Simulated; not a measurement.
System: W, space group Fm-3m (No. 225).

The given structure:
```yaml
crystal:
  lattice:
    - [0.00000, 2.04181, 2.04181]
    - [2.04181, 0.00000, 2.04181]
    - [2.04181, 2.04181, 0.00000]
  atoms:
    - { symbol: W, position: [0.00000, 0.00000, 0.00000] }
```

One of the inputs:
```
crystal:
  lattice:
    - [0.0, 2.0142160153, 2.0142160153]
    - [2.0142160153, 0.0, 2.0142160153]
    - [2.0142160153, 2.0142160153, 0.0]
  atoms:
    - { symbol: W, position: [0.0, 0.0, 0.0] }
hamiltonian:
  xc: blyp
  pseudopotentials:
    kind: paw
    paw:
      W: "pseudopotentials/W.paw"
basis:
  ecutwfc: 420
  fft_grid_basis: typed
kpoints:
  mp_grid: { grid: [15, 15, 15], shift: [0, 0, 0] }
magnetization:
  spin_polarized: false
scf:
  occupations: { method: fermi_dirac, width: 0.1 }
  lower_state_search: "off"
output:
  stress: true
```

How it was computed, with an electronic-structure code: plane-wave DFT, scalar-relativistic PAW made under PBE with cores redone for the functional, no dispersion; the given relaxed cell is scaled uniformly, energy at zero smearing counts from the unscaled cell, pressure at the given Fermi-Dirac smearing is positive in compression. Level: BLYP, no spin polarisation.

wave cutoff 420 eV; smearing width 0.1 eV; k mesh 15×15×15.

V(given) is 17.02 Å³/atom.

Predict the energy change per atom and pressure against V/V(given). The V/V(given) takes the values 0.88, 0.92, 0.96, 1.00, 1.04, 1.08, 1.12.

A third-order Birch–Murnaghan fit gives V0 = 16.98 Å³/atom, B0 = 257 GPa and B′ = 4.3. The energy change per atom is 235 meV at V/V(given) 0.88 and 167 meV at 1.12; the lowest computed point is at V/V(given) 1.00 (0 meV), and no other minimum shows. The pressure falls from 42.36 GPa at V/V(given) 0.88 to −22.97 GPa at 1.12, and changes sign near 1.00.

```
V/V(given)  energy change per atom (meV)  pressure (GPa)
      0.88                           235           42.36
      0.92                            95           25.03
      0.96                            21           11.05
      1.00                             0           -0.29
      1.04                            23           -9.49
      1.08                            81          -16.95
      1.12                           167          -22.97
```

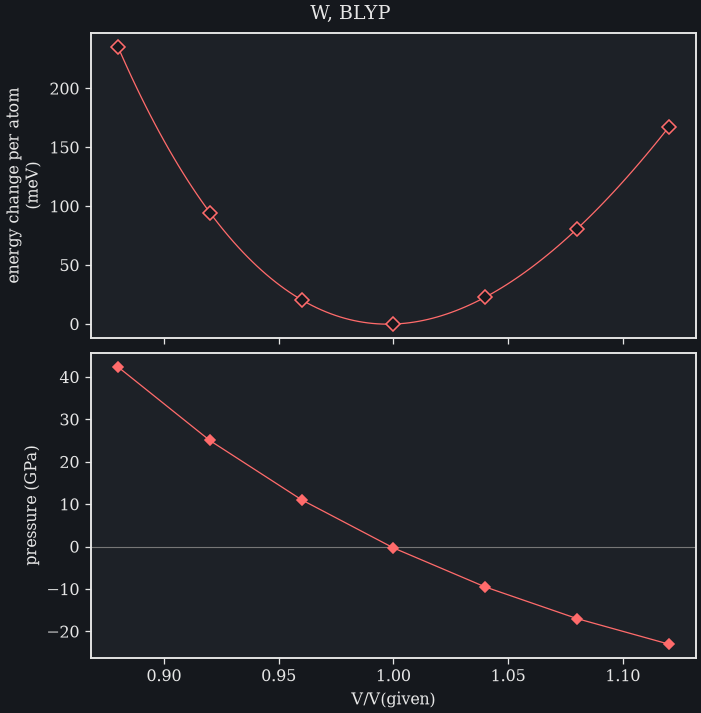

Timing: 7 timed runs behind this (BLYP equation of state) took 0.84 to 1.4 s of wall time each (median 0.88 s), on 2 threads of Arm Neoverse V1. The hosts were shared, so the times are rough. The program was a development build.
